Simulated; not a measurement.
## GaAs: geometry relaxation (part 2 of 2)

Continued. System: GaAs (4 atoms in the cell). Method: DFT, PBE, PAW with the program's default frozen-core files, scalar-relativistic, no spin polarisation; cutoff 420 eV, 10×10×6 k-mesh, Fermi–Dirac smearing of 0.05 eV. The structure was built on a prototype by a generator; it need not be a known phase. It belongs to a series of runs on one base structure; here: NiAs relaxed under pressure, PAW files.

### Output, continued
```
--- Per-component energies (eV) ---
  E_band       = -524.842873
  E_kinetic    = 435.393384
  E_local      = -6881.047207  (includes V_loc(G=0)·N_el)
  E_nonlocal   = -492.624146
  E_hartree    = 3521.820893
  E_xc         = -296.101061
  E_vxc        = -273.713649  (∫ρ·V_xc dr)
  E_paw        = -7646.790669  (= ΣΔE_a)
  E_vpaw       = -356.492828  (= ΣTr[D̂ρ^β])
  E_aug_tail   = -0.000267  (compensation charges beyond the density's cutoff)
  E_ewald      = -5918.957846
  E_smearing   = -0.011737  (= −TS)
  E_closure    = 0.000000  (closes the sum)
  Σ components = -17278.318657   (vs F -17278.318657, Δ=0.00e0)
--- Forces (eV/Å), atoms counted from 1 ---
  atom   1  Ga     0.00000000    -0.00000000    -0.00000000
  atom   2  Ga     0.00000000     0.00000000     0.00000000
  atom   3  As     0.00000000     0.00000000     0.00000000
  atom   4  As    -0.00000000    -0.00000000    -0.00000000
  max |Σ_I F_I| component: 4.63e-18 eV/Å
--- Stress (GPa, compression-positive) ---
        0.051652       0.000000      -0.000000
        0.000000       0.051652       0.000000
       -0.000000       0.000000       0.067380
  P = ⅓ Tr σ = 0.0569 GPa (0.569 kbar)
--- Band table (eV; the first three rows and the last of 56) ---
  k-point 0: bands = ["-25.3446", "-25.3446", "-25.3446", "-25.3446", "-25.3446", "-25.3446", "-25.3430", "-25.3430", "-25.3404", "-25.3396", "-4.8264", "-4.8009", "-4.8009", "-4.7506", "-4.7506", "-4.7431", "-4.7431", "-4.7096", "-4.7096", "-4.6973", "-3.0459", "-0.9408", "2.4040", "9.4086", "9.8676", "9.9337", "9.9337", "10.4163", "10.4163", "12.5435", "15.0453", "15.0453", "15.1336", "15.1336"]
  k-point 1: bands = ["-25.3448", "-25.3448", "-25.3446", "-25.3446", "-25.3444", "-25.3444", "-25.3431", "-25.3431", "-25.3404", "-25.3397", "-4.8170", "-4.7969", "-4.7969", "-4.7531", "-4.7531", "-4.7415", "-4.7415", "-4.7128", "-4.7128", "-4.7054", "-2.9597", "-1.2100", "2.8415", "8.2227", "9.9764", "9.9764", "10.3986", "10.3986", "10.7676", "12.4973", "14.9110", "14.9110", "14.9419", "14.9419"]
  k-point 2: bands = ["-25.3448", "-25.3448", "-25.3447", "-25.3447", "-25.3440", "-25.3440", "-25.3433", "-25.3433", "-25.3402", "-25.3398", "-4.7921", "-4.7863", "-4.7863", "-4.7607", "-4.7607", "-4.7369", "-4.7369", "-4.7279", "-4.7207", "-4.7207", "-2.7035", "-1.7554", "3.8859", "6.7156", "10.0884", "10.0884", "10.3373", "10.3373", "11.5231", "12.3358", "14.6489", "14.6489", "14.6661", "14.6661"]
  k-point 55: bands = ["-25.3448", "-25.3448", "-25.3446", "-25.3446", "-25.3435", "-25.3435", "-25.3427", "-25.3427", "-25.3383", "-25.3383", "-4.8462", "-4.8462", "-4.7847", "-4.7847", "-4.7358", "-4.7358", "-4.7296", "-4.7296", "-4.7179", "-4.7179", "-0.1136", "-0.1136", "3.4295", "3.4295", "5.6200", "5.6200", "9.5774", "9.5774", "10.8463", "10.8463", "12.6096", "12.6096", "16.7160", "16.7160"]
--- Relaxed structure (5 steps of the walk, 5 accepted, 1 SCFs on fresh bases) ---
  F+E_penalty+E_count = -17278.31865663 eV   max|allowed force component| = 1.156e-17 eV/Å   (the final SCF, on the basis selected at the relaxed cell)
  cell:  # Å, volume = 79.0986 Å³
    - [3.78125112026363, -2.9098356384317597e-34, -6.692621968393048e-34]
    - [-1.890625560131815, 3.2746595282366706, 2.086315192336917e-34]
    - [-3.8337084536135036e-34, -5.863318811408887e-34, 6.3880361979768105]
  atoms:
    - { symbol: Ga, position: [6.032056751909642e-35, -4.59622179928817e-35, -3.269727454608858e-35] }
    - { symbol: Ga, position: [-6.715658804312195e-34, 1.1140659416057804e-35, 0.5000000000000001] }
    - { symbol: As, position: [0.33333333333333337, 0.6666666666666669, 0.25000000000000006] }
    - { symbol: As, position: [0.6666666666666667, 0.33333333333333337, 0.7500000000000001] }
```

### File rho_z.tsv
```
# z_ang	rho[e/angstrom^3]
# format = dft-planar-average/11
# lattice	3.781251120	-0.000000000	-0.000000000
# lattice	-1.890625560	3.274659528	0.000000000
# lattice	-0.000000000	-0.000000000	6.388036198
# sites	4
# site	31	0.000000000	-0.000000000	-0.000000000
# site	31	-0.000000000	-0.000000000	3.194018099
# site	33	-0.000000000	2.183106352	1.597009049
# site	33	1.890625560	1.091553176	4.791027148
0.000000	1.456743e0
0.141956	1.220534e0
0.283913	7.641903e-1
0.425869	4.398025e-1
0.567825	3.034318e-1
0.709782	2.670151e-1
0.851738	2.789237e-1
0.993695	3.480541e-1
1.135651	5.203528e-1
1.277607	8.292963e-1
1.419564	1.199883e0
1.561520	1.427017e0
1.703476	1.345639e0
1.845433	1.017746e0
1.987389	6.587821e-1
2.129345	4.179178e-1
2.271302	3.040084e-1
2.413258	2.675492e-1
2.555214	2.775647e-1
2.697171	3.533574e-1
2.839127	5.752607e-1
2.981084	9.923102e-1
3.123040	1.392470e0
3.264996	1.392470e0
3.406953	9.923102e-1
3.548909	5.752607e-1
3.690865	3.533574e-1
3.832822	2.775647e-1
3.974778	2.675492e-1
4.116734	3.040084e-1
4.258691	4.179178e-1
4.400647	6.587821e-1
4.542604	1.017746e0
4.684560	1.345639e0
4.826516	1.427017e0
4.968473	1.199883e0
5.110429	8.292963e-1
5.252385	5.203528e-1
5.394342	3.480541e-1
5.536298	2.789237e-1
5.678254	2.670151e-1
5.820211	3.034318e-1
5.962167	4.398025e-1
6.104123	7.641903e-1
6.246080	1.220534e0
```

### File v_z.tsv
```
# z_ang	v_es[eV]	v_tot[eV]
# format = dft-planar-average/11
# xc	pbe
# density_cutoff_ev	1680
# datasets	Ga=:simpson_from_first_knot:soft	As=:simpson_from_first_knot:soft
# lattice	3.781251120	-0.000000000	-0.000000000
# lattice	-1.890625560	3.274659528	0.000000000
# lattice	-0.000000000	-0.000000000	6.388036198
# sites	4
# site	31	0.000000000	-0.000000000	-0.000000000
# site	31	-0.000000000	-0.000000000	3.194018099
# site	33	-0.000000000	2.183106352	1.597009049
# site	33	1.890625560	1.091553176	4.791027148
0.000000	5.940036e0	-4.310305e0
0.141956	6.015865e0	-4.213911e0
0.283913	6.234603e0	-3.925810e0
0.425869	6.566275e0	-3.478708e0
0.567825	6.910913e0	-3.008969e0
0.709782	7.062743e0	-2.807161e0
0.851738	7.062892e0	-2.854715e0
0.993695	7.117660e0	-2.929117e0
1.135651	7.401141e0	-2.856868e0
1.277607	7.939328e0	-2.529861e0
1.419564	8.489458e0	-2.121320e0
1.561520	8.783726e0	-1.888367e0
1.703476	8.681202e0	-1.970375e0
1.845433	8.231850e0	-2.318085e0
1.987389	7.649441e0	-2.720488e0
2.129345	7.222178e0	-2.923323e0
2.271302	7.072126e0	-2.898662e0
2.413258	7.068116e0	-2.815627e0
2.555214	7.017059e0	-2.864218e0
2.697171	6.750721e0	-3.228024e0
2.839127	6.388730e0	-3.718731e0
2.981084	6.109084e0	-4.092458e0
3.123040	5.958981e0	-4.286482e0
3.264996	5.958981e0	-4.286482e0
3.406953	6.109084e0	-4.092458e0
3.548909	6.388730e0	-3.718731e0
3.690865	6.750721e0	-3.228024e0
3.832822	7.017059e0	-2.864218e0
3.974778	7.068116e0	-2.815627e0
4.116734	7.072126e0	-2.898662e0
4.258691	7.222178e0	-2.923323e0
4.400647	7.649441e0	-2.720488e0
4.542604	8.231850e0	-2.318085e0
4.684560	8.681202e0	-1.970375e0
4.826516	8.783726e0	-1.888367e0
4.968473	8.489458e0	-2.121320e0
5.110429	7.939328e0	-2.529861e0
5.252385	7.401141e0	-2.856868e0
5.394342	7.117660e0	-2.929117e0
5.536298	7.062892e0	-2.854715e0
5.678254	7.062743e0	-2.807161e0
5.820211	6.910913e0	-3.008969e0
5.962167	6.566275e0	-3.478708e0
6.104123	6.234603e0	-3.925810e0
6.246080	6.015865e0	-4.213911e0
```

### Trajectory as extended XYZ (Å, eV, eV/Å), 6 frames, from step=1 to step=6
```
4
Lattice="3.8793 0.0000 0.0000 -1.9396 3.3596 0.0000 0.0000 0.0000 6.0129" Properties=species:S:1:pos:R:3:forces:R:3 step=1 energy=-17278.25457 pressure_GPa=1.38
Ga    0.0000    0.0000    0.0000    0.0000   0.0000   0.0000
Ga    0.0000    0.0000    3.0064    0.0000   0.0000   0.0000
As    0.0000    2.2397    1.5032    0.0000   0.0000   0.0000
As    1.9396    1.1199    4.5097    0.0000   0.0000   0.0000
4
Lattice="3.8270 0.0000 0.0000 -1.9135 3.3143 0.0000 0.0000 0.0000 6.3058" Properties=species:S:1:pos:R:3:forces:R:3 step=2 energy=-17278.31335 pressure_GPa=-0.56
Ga    0.0000    0.0000    0.0000    0.0000   0.0000   0.0000
Ga    0.0000    0.0000    3.1529    0.0000   0.0000   0.0000
As    0.0000    2.2095    1.5764    0.0000   0.0000   0.0000
As    1.9135    1.1048    4.7293    0.0000   0.0000   0.0000
4
Lattice="3.7940 0.0000 0.0000 -1.8970 3.2857 0.0000 0.0000 0.0000 6.3598" Properties=species:S:1:pos:R:3:forces:R:3 step=3 energy=-17278.31784 pressure_GPa=-0.07
Ga    0.0000    0.0000    0.0000    0.0000   0.0000   0.0000
Ga    0.0000    0.0000    3.1799    0.0000   0.0000   0.0000
As    0.0000    2.1905    1.5900    0.0000   0.0000   0.0000
As    1.8970    1.0952    4.7699    0.0000   0.0000   0.0000
4
Lattice="3.7816 0.0000 0.0000 -1.8908 3.2750 0.0000 0.0000 0.0000 6.3851" Properties=species:S:1:pos:R:3:forces:R:3 step=4 energy=-17278.31827 pressure_GPa=0.07
Ga    0.0000    0.0000    0.0000    0.0000   0.0000   0.0000
Ga    0.0000    0.0000    3.1926    0.0000   0.0000   0.0000
As    0.0000    2.1833    1.5963    0.0000   0.0000   0.0000
As    1.8908    1.0917    4.7889    0.0000   0.0000   0.0000
4
Lattice="3.7813 0.0000 0.0000 -1.8906 3.2747 0.0000 0.0000 0.0000 6.3880" Properties=species:S:1:pos:R:3:forces:R:3 step=5 energy=-17278.31828 pressure_GPa=0.05
Ga    0.0000    0.0000    0.0000    0.0000   0.0000   0.0000
Ga    0.0000    0.0000    3.1940    0.0000   0.0000   0.0000
As    0.0000    2.1831    1.5970    0.0000   0.0000   0.0000
As    1.8906    1.0916    4.7910    0.0000   0.0000   0.0000
4
Lattice="3.7813 0.0000 0.0000 -1.8906 3.2747 0.0000 0.0000 0.0000 6.3880" Properties=species:S:1:pos:R:3:forces:R:3 step=6 energy=-17278.31866 pressure_GPa=0.06
Ga    0.0000    0.0000    0.0000    0.0000   0.0000   0.0000
Ga    0.0000    0.0000    3.1940    0.0000   0.0000   0.0000
As    0.0000    2.1831    1.5970    0.0000   0.0000   0.0000
As    1.8906    1.0916    4.7910    0.0000   0.0000   0.0000
```

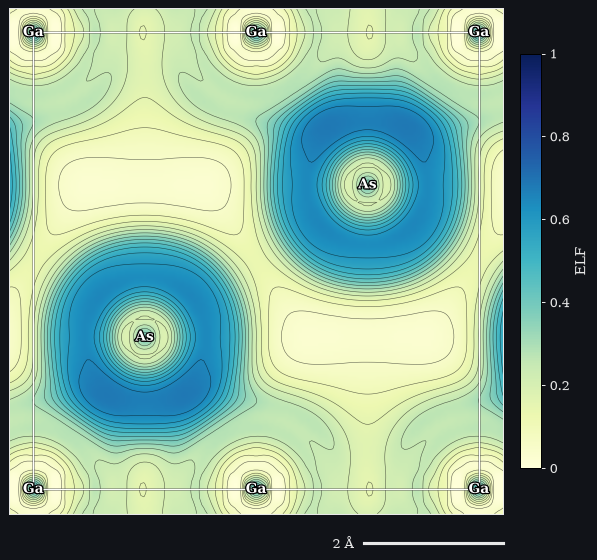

*Electron localisation function on the (110) plane of the conventional cell.*

Atoms in the plane: Ga and As. Ga–As (2.70 Å): the ELF is about 0.60 at the midpoint. The strong features right at Ga lie inside the PAW spheres (semicore, d or f shells) and say nothing about bonding. The plotted fields are those of the smooth pseudo-waves, so they aren't physical inside the PAW spheres.

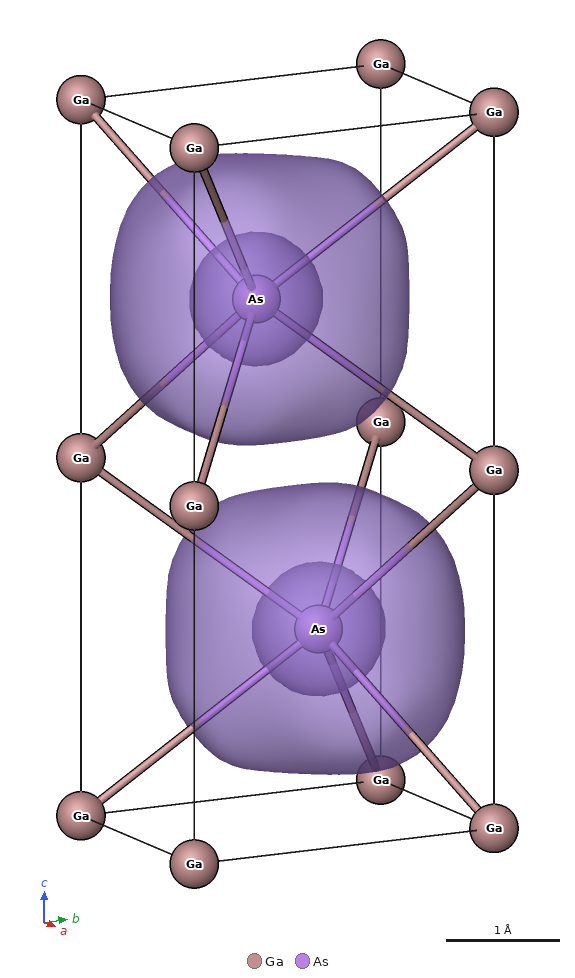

*Isosurface of the electron localisation function at 0.5 (purple), seen slightly off an axis. Only the valence region is drawn (cores and ρ < 0.01 e/Å³ removed). Sticks mark near contacts. The outline is the cell set on symmetry axes.*

Along the contacts the grid gives the following. Ga–As (2.70 Å): the ELF is about 0.60 at the midpoint.

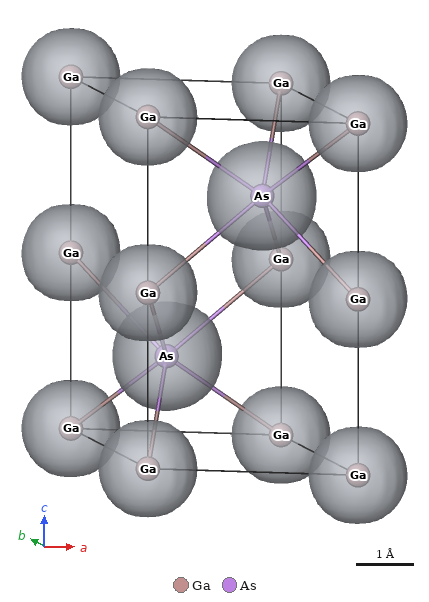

*Isosurface of the valence electron density at 0.5 e/Å³ (grey), seen slightly off an axis. Sticks mark near contacts. The outline is the cell set on symmetry axes.*

At this value the density breaks into separate islands; it holds about 80 % of the electrons treated as valence (semicore included). It is pinched off along the Ga–As (2.70 Å) contacts. On the grid the lowest density along these lines, outside the cores, is 0.3 e/Å³ (Ga–As, 2.70 Å).

This output came from the following input.

### Input
```yaml
crystal:
  lattice:
    - [3.8792884752, 0.0, 0.0]
    - [-1.9396442376, 3.3595623681, 0.0]
    - [0.0, 0.0, 6.0128971365]
  atoms:
    - { symbol: Ga, position: [0.0, 0.0, 0.0] }
    - { symbol: Ga, position: [0.0, 0.0, 0.5] }
    - { symbol: As, position: [0.3333333333, 0.6666666667, 0.25] }
    - { symbol: As, position: [0.6666666667, 0.3333333333, 0.75] }
kpoints:
  mp_grid: { grid: [10, 10, 6] }
scf:
  occupations: { method: fermi_dirac, width: 0.05 }
hamiltonian:
  xc: pbe
  pseudopotentials: { kind: paw }
output:
  forces: true
  stress: true
  eigenvalues: true
  write_density: true
  write_potential: true
  elf: true
  volumetric_format: npy
relax:
  f_tol: 0.005
  max_steps: 40
  cell: { p_target: 0.043, stress_tol: 0.03 }
```

Run as:
```bash
dft run input.yaml --threads 1 --pin off --max-ram 3584MiB --backend cpu --events-out ev --progress --plain --runs-dir out
```

### Summary

```json
{"quantity": "outcome", "value": "converged"}
{"quantity": "space group (tolerance 0.01 Å)", "value": "P6₃/mmc (194)"}
{"quantity": "electrons treated", "value": "56"}
{"quantity": "free energy", "value": "−17278.3187 eV"}
{"quantity": "Fermi energy", "value": "9.997 eV"}
{"quantity": "pressure", "value": "0.06 GPa"}
{"quantity": "final volume", "value": "79.10 Å³"}
{"quantity": "largest force (length of the vector) at the end", "value": "under 0.001 eV/Å"}
{"quantity": "final cell", "value": "a = 3.781 Å, b = 3.781 Å, c = 6.388 Å, α = 90.00°, β = 90.00°, γ = 120.00°"}
{"quantity": "hardware", "value": "1 thread of AMD EPYC (Zen 5), 64 GiB of memory available, shared host"}
{"quantity": "wall time", "value": "17 s"}
{"quantity": "peak memory", "value": "0.48 GiB"}
```
